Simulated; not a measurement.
# Calculations on Ta16H

**1. Relaxation**

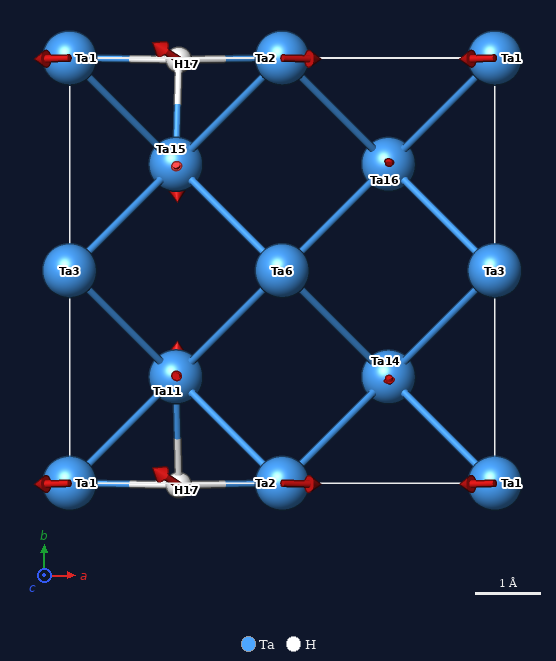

A relaxation of a defect cell of composition Ta16H. The starting structure is drawn; red arrows show the displacements, magnified 10 times.

Style: ball-and-stick. Shown: the cell of the calculation, along the c axis.

It is an interstitial H in bcc Ta. The run was meant to prepare an end point of a later path (interstitial hop) calculation, from a guessed geometry; whether the relaxed structure still is that end point isn't judged here.

These are results of DFT PBE, scalar-relativistic, plane waves, PAW, not measurements.

The input:
```yaml
crystal:
  lattice:
    - [6.62, 0.0, 0.0]
    - [0.0, 6.62, 0.0]
    - [0.0, 0.0, 6.62]
  atoms:
    - { symbol: Ta, position: [0.0, 0.0, 0.0] }
    - { symbol: Ta, position: [0.5, 0.0, 0.0] }
    - { symbol: Ta, position: [0.0, 0.5, 0.0] }
    - { symbol: Ta, position: [0.0, 0.0, 0.5] }
    - { symbol: Ta, position: [0.25, 0.25, 0.25] }
    - { symbol: Ta, position: [0.5, 0.5, 0.0] }
    - { symbol: Ta, position: [0.5, 0.0, 0.5] }
    - { symbol: Ta, position: [0.75, 0.25, 0.25] }
    - { symbol: Ta, position: [0.0, 0.5, 0.5] }
    - { symbol: Ta, position: [0.25, 0.75, 0.25] }
    - { symbol: Ta, position: [0.25, 0.25, 0.75] }
    - { symbol: Ta, position: [0.5, 0.5, 0.5] }
    - { symbol: Ta, position: [0.75, 0.75, 0.25] }
    - { symbol: Ta, position: [0.75, 0.25, 0.75] }
    - { symbol: Ta, position: [0.25, 0.75, 0.75] }
    - { symbol: Ta, position: [0.75, 0.75, 0.75] }
    - { symbol: H, position: [0.2568934, -0.0044085, 0.118738] }
basis:
  ecutwfc: 420.0
kpoints:
  mp_grid: { grid: [3, 3, 3] }
hamiltonian:
  xc: pbe
scf:
  occupations: { method: gaussian, width: 0.1 }
  lower_state_search: "off"
relax:
  f_tol: 0.03
  max_steps: 60
  adjacent_minimum: "off"
```

Launched with:
```bash
dft run input.yaml --threads 4 --pin off --max-ram 10240MiB --backend cpu --events-out ev --progress --plain --runs-dir out
```

Q: What happened in the run?

A: The largest move is that of Ta2, 0.073 Å along [3 0 −2]. Largest moves by element: Ta 0.073 Å, H 0.063 Å. The cell stays as it was. Near-neighbour distances that change, for instance: Ta2–H17 1.791 → 1.919 Å, Ta1–Ta2 3.310 → 3.428 Å, Ta1–Ta2 (another image) 3.310 → 3.192 Å, Ta1–Ta10 2.867 → 2.977 Å. Among the angles between lasting bonds that change: Ta1–H17–Ta5 99.0° → 101.7°, Ta1–H17–Ta2 129.1° → 126.6°, Ta2–H17–Ta10 104.1° → 101.7°. The energy falls by 0.199 eV per cell of the calculation in 2 accepted moves (4 points after the start). Largest force component: 1.5 eV/Å at the start, 0.013 eV/Å at the end. The line search rejected the trial step at point 1 of the run, counted from 0. 1 step only repeated the SCF at the same geometry. The run took 41 s on 4 threads of Intel(R) Xeon(R) Platinum 8259CL CPU @ 2.50GHz (Skylake/Cascade Lake) (shared host), peak memory 1.2 GiB.

Limits of the set-up: the periodic images lie only 6.6 Å apart, so the values are limited by the cell's size.

**2. Relaxation**

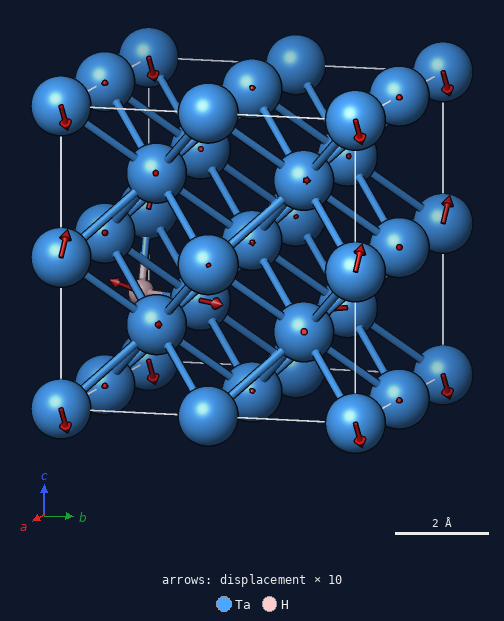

This is a relaxation of a defect cell of composition Ta16H. The starting structure is drawn; red arrows show the displacements, magnified 10 times.

The picture is a ball-and-stick view of the cell of the calculation, seen slightly off an axis.

It is an interstitial H in bcc Ta. The run was meant to prepare an end point of a later path (interstitial hop) calculation, from a guessed geometry; whether the relaxed structure still is that end point isn't judged here.

Theory: DFT PBE, scalar-relativistic, plane waves, PAW.

Input file:
```yaml
crystal:
  lattice:
    - [6.62, 0.0, 0.0]
    - [0.0, 6.62, 0.0]
    - [0.0, 0.0, 6.62]
  atoms:
    - { symbol: Ta, position: [0.0, 0.0, 0.0] }
    - { symbol: Ta, position: [0.5, 0.0, 0.0] }
    - { symbol: Ta, position: [0.0, 0.5, 0.0] }
    - { symbol: Ta, position: [0.0, 0.0, 0.5] }
    - { symbol: Ta, position: [0.25, 0.25, 0.25] }
    - { symbol: Ta, position: [0.5, 0.5, 0.0] }
    - { symbol: Ta, position: [0.5, 0.0, 0.5] }
    - { symbol: Ta, position: [0.75, 0.25, 0.25] }
    - { symbol: Ta, position: [0.0, 0.5, 0.5] }
    - { symbol: Ta, position: [0.25, 0.75, 0.25] }
    - { symbol: Ta, position: [0.25, 0.25, 0.75] }
    - { symbol: Ta, position: [0.5, 0.5, 0.5] }
    - { symbol: Ta, position: [0.75, 0.75, 0.25] }
    - { symbol: Ta, position: [0.75, 0.25, 0.75] }
    - { symbol: Ta, position: [0.25, 0.75, 0.75] }
    - { symbol: Ta, position: [0.75, 0.75, 0.75] }
    - { symbol: H, position: [0.11992807, 0.0108395, 0.2449347] }
basis:
  ecutwfc: 420.0
kpoints:
  mp_grid: { grid: [3, 3, 3] }
hamiltonian:
  xc: pbe
scf:
  occupations: { method: gaussian, width: 0.1 }
  lower_state_search: "off"
relax:
  f_tol: 0.03
  max_steps: 60
  adjacent_minimum: "off"
```

Command:
```bash
dft run input.yaml --threads 4 --pin off --max-ram 10240MiB --backend cpu --events-out ev --progress --plain --runs-dir out
```

Q: What happened in the run?

A: The atom that moves furthest is H17 (0.080 Å along [1 −2 1]). By element the largest moves are H 0.080 Å, Ta 0.072 Å. The cell doesn't change. Some distances before and after: Ta1–Ta4 3.310 → 3.428 Å, Ta1–Ta4 (another image) 3.310 → 3.192 Å, Ta5–H17 1.803 → 1.919 Å, Ta1–H17 1.807 → 1.919 Å. Among the angles between lasting bonds that change: Ta4–H17–Ta10 98.0° → 101.7°, Ta1–H17–Ta5 105.2° → 101.7°, Ta1–H17–Ta4 128.5° → 126.5°. Over 2 accepted moves (4 points after the start) the energy falls by 0.211 eV per cell of the calculation. Largest force component: 1.4 eV/Å at the start, 0.015 eV/Å at the end. The line search rejected the trial step at point 1 of the run, counted from 0. 1 step only repeated the SCF at the same geometry.

Limits of the set-up: the periodic images lie only 6.6 Å apart, so the values are limited by the cell's size.

**3. Path**

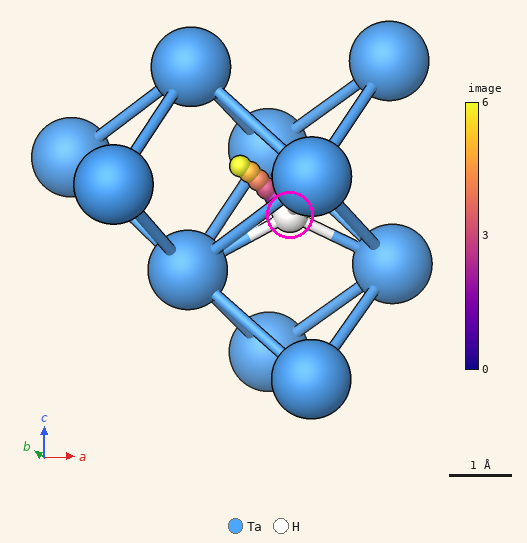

A search for the minimum-energy path of Ta with an interstitial H (17 atoms in the cell) by the nudged elastic band. Images are numbered from 0 (start) to 6 (end). The start is drawn whole; smaller spheres mark the moving atoms (H) in the later images, joined by lines and coloured by the number of the image. A ball-and-stick model of the atoms within 3.6 Å of the middle of the path, seen slightly off an axis. The moving atom is ringed, with any periodic copies. Bonds to atoms that aren't drawn are left out.

These are results of an electronic-structure code, DFT PBE, scalar-relativistic, plane waves, PAW, not measurements. Set-up: plane-wave cutoff 420 eV; k-point mesh 3 × 3 × 3; Gaussian smearing 0.1 eV; 5 movable images; climbing image; force threshold 0.05 eV/Å; iteration limit 47; spring constant 2.0 eV/Å²; starting path by straight interpolation.

Q: Describe the path and its energy.

A: The H atom travels furthest, 1.18 Å from end to end, along [−1 0 1], on a straight line. At the highest image its nearest neighbour (Ta) is 1.85 Å away, against 1.92 Å at the start, and the surrounding atoms stand up to 0.04 Å off the mean of their end positions. The barrier is about 0.192 eV in both directions, with image 3 at the top; the ends have the same energy. The band converged in 4 iterations. The largest component of the band force went from 0.58 to 0.014 eV/Å. The climbing image converged on the top of the path. A check of its curvatures didn't confirm a first-order saddle.

Limits of the set-up: the periodic images lie only 6.6 Å apart, so the values are limited by the cell's size.
